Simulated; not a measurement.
System: rocksalt TlBr, space group Fm-3m (No. 225), 2 atoms in the primitive cell, relaxed with r2SCAN; cubic a = 6.681 Å. Starting point: HSE06, built-in PAW set, no spin polarisation, no spin-orbit coupling, 4×4×4 k mesh, 420 eV cutoff, fixed occupations. Many-body step: G0W0 with empty bands 408, screening cutoff 180 eV and frequency treatment contour deformation.

In HSE06 the smallest gap over these k points is 2.86 eV, with direct gaps of 2.86 eV at L, 4.15 eV at (0.00, 0.25, −0.25) and 5.71 eV at W.

Question: What does G0W0 give?

Answer: Over the k points that were corrected, the smallest gap goes from 2.86 eV in HSE06 (direct at L) to 3.86 eV in G0W0 (direct at L), a change of +1.00 eV (+35 %). Counted from the valence top, the lowest empty level moves by +1.00 eV at L, +1.04 eV at (0.00, 0.25, −0.25) and +1.12 eV at W; over the 4 points that were corrected the shifts run from +1.00 to +1.12 eV: a spread of 0.12 eV on a mean of 1.06 eV, so one scissor shift describes this level well. Only two empty levels a point were corrected, so a higher one could drop under them. The quasiparticle weight (renormalisation factor) lies between 0.79 and 0.83 for the top filled and first empty levels.

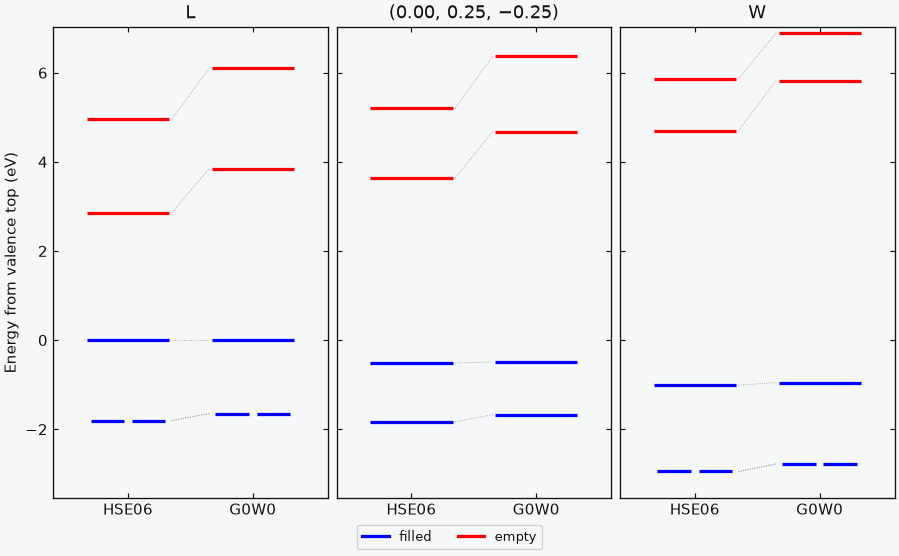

Levels at L, (0.00, 0.25, −0.25) and W in HSE06 and in G0W0, each set counted from its own valence top. Degenerate partners of corrected states are drawn at the same energy at named points, and can be missing at the others.

```
            k point  HSE06 direct gap (eV)  G0W0 direct gap (eV)
                  L                   2.86                  3.86
(0.00, 0.25, −0.25)                   4.15                  5.17
                  W                   5.71                  6.78
```

Spin-orbit coupling is left out, which matters for Tl and Br. The k mesh is thin for GW. The PAW data sets were made with another functional. The usual form of TlBr is CsCl-type. Bands, cutoffs and mesh are finite, so these values aren't at the basis limit.

Timing: the run behind this (2 atoms in its input) needed 81 s on one NVIDIA H100 GPU, with 2 threads of AMD EPYC 7R13 (Zen 3). The host was shared with other jobs. The program was a development build.
